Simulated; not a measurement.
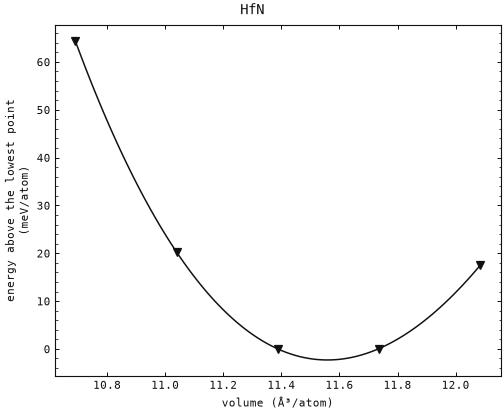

The picture above shows the energy above the lowest point against volume for HfN, space group Fm-3m (No. 225) (one of a set of cubic test structures, which need not be the stable phase).

How it was computed, with a development build: equation of state of a cubic crystal from periodic Kohn-Sham density functional theory without spin, third-order Birch-Murnaghan fit to the free energies; pressure corrected for the finite basis. Level: HSE06.

structure type rock salt; atoms in cell 2; space group number 225; lattice centring face-centred primitive; k mesh 4×4×4; occupation method Fermi–Dirac; occupation width 0.1 eV; wave cutoff 700 eV; datasets hard PAW; density tolerance 1e-10 eV; bands 20; density cutoff ratio 4; search for lower states default; exchange singularity regularized.

How stiff is the solid, and where is its volume at rest?

Answer. A third-order Birch–Murnaghan fit gives V0 = 11.56 Å³/atom, B0 = 286 GPa and B′ = 4.3.

Keep in mind: coarse k-mesh, values are not converged in k; pseudopotentials made with PBE, not this functional.
